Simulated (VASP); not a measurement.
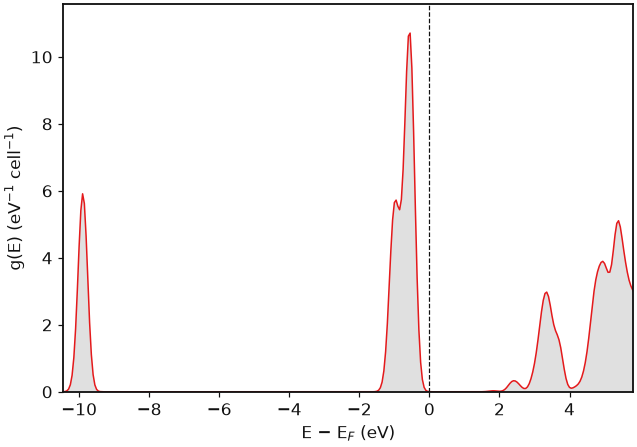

Describe the figure.

Density of states of K2S, space group I4/mmm, 3 atoms in the cell, antifluorite type, epitaxial (xy) strain +2.5%. VASP; DFT, PBE, plane waves, PAW, 6×6×6 k mesh, Fermi-Dirac smearing of 0.02 eV. Energies are counted from the Fermi level. The curve is built from the levels of the k mesh with Gaussians 0.3 eV wide, which also blur the band edges.

There is a gap; over the k points computed it is 2.27 eV (indirect; the smallest direct gap is 2.43 eV). The upper group of valence states starts about 0.8 eV under the valence-band top (which lies at −0.4 eV on this axis), with a gap beneath it; it holds about 6 electrons a cell. Within the window shown, the tallest peak of the filled states lies 0.1 eV under the valence-band top, at about 11 states per eV and cell.

Run time: the PBE single point behind this (3 atoms in its input) took 35 s on one MPI rank of Intel Xeon 6975P-C. The command was `mpirun -np 1 vasp_std`. The host was shared with other jobs, which can slow a run.
